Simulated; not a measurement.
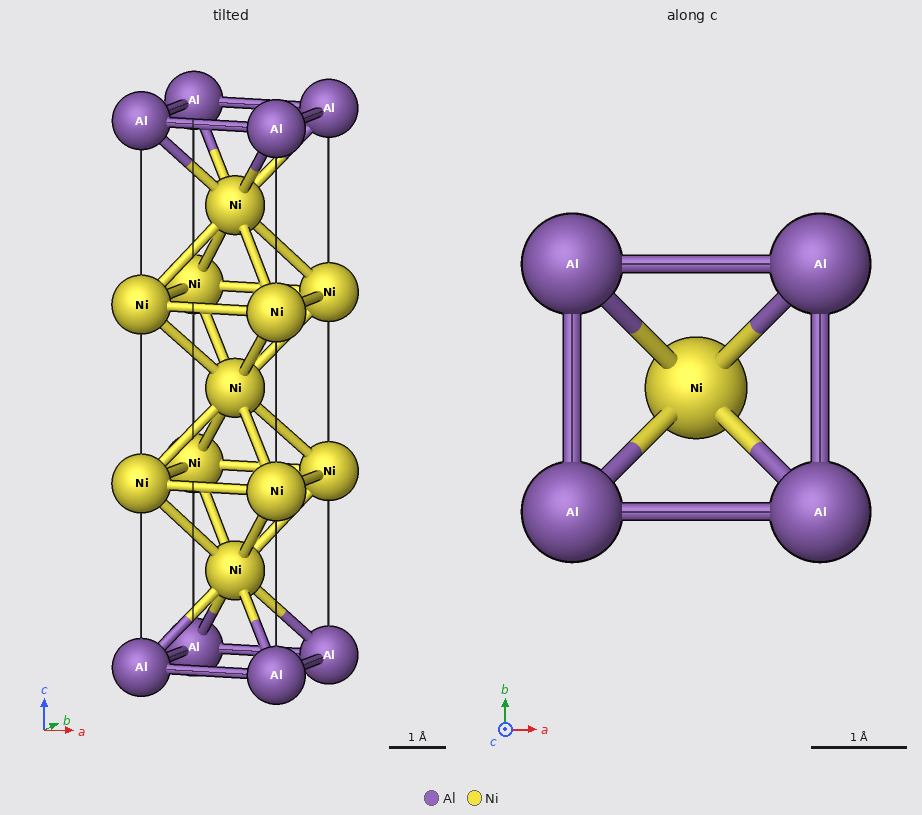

The structure above is drawn in ball-and-stick style and viewed slightly off an axis and along the c axis. The conventional unit cell is outlined; an atom on or near a face, edge or corner is repeated at each equivalent position. Cell: a = 2.61 Å, b = 2.61 Å, c = 9.96 Å, α = 90.00°, β = 90.00°, γ = 90.00°.

The structure comes from a structure type filled with these elements by a generator (whether the compound takes this form wasn't checked). Earlier steps of the study may have refined or changed the cell and positions. It was run through an electronic-structure code as a DFT input.

> Give a description of the structure.

Composition: AlNi5. Space group P4/mmm (No. 123), lattice primitive tetragonal. The cell comprises 1 formula unit: 1 Al, 5 Ni. The coordination shell of Al holds eight Ni and four Al in a cuboctahedral arrangement (about 2.5 Å to Ni, 2.6 Å to Al). Ni takes three kinds of site: 2h with eight Ni and four Al in a cuboctahedral arrangement (about 2.5 to 2.6 Å to Ni, 2.5 Å to Al); 2g with twelve Ni in a cuboctahedral arrangement at about 2.5 to 2.6 Å; 1d with twelve Ni in a cuboctahedral arrangement at about 2.5 to 2.6 Å. The bonds build a three-dimensional framework.

The calculation used DFT LDA, scalar-relativistic, plane waves, PAW, with E_cut = 420 eV, a 14×14×4 k-point grid, Gaussian smearing of 0.1 eV, collinear spins.

> Which atoms carry magnetic moments in this run, and how do they order?

The state reached is ferromagnetic. Sizes: Ni 0.6 to 0.7 μB; net moment 1.9 μB in the run's cell of 6 atoms.

> Is it conducting or gapped at this level?

No gap: in this calculation bands cross the Fermi level.

> Predict the Bader charges.

Al +1.61 e; Ni -0.80 to +0.01 e.

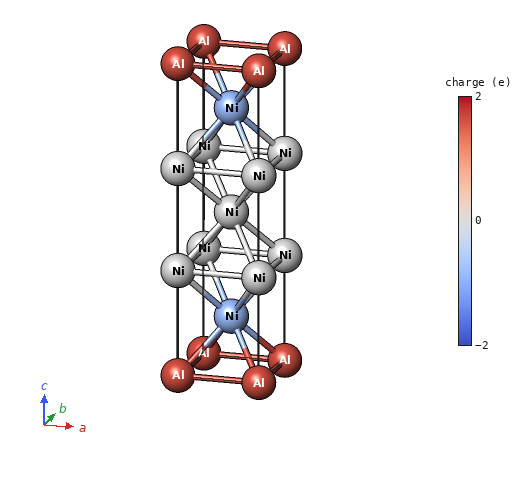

The atoms coloured by those charges. The run's cell of 6 atoms is drawn.

> Is this an equilibrium geometry for the method given?

No. The largest force is 0.13 eV/Å, on Ni. The pressure is -14.6 GPa, so the cell would contract.

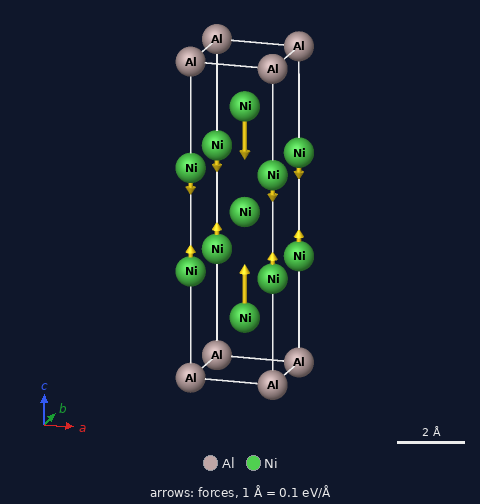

The forces as arrows. The run's cell of 6 atoms is drawn.
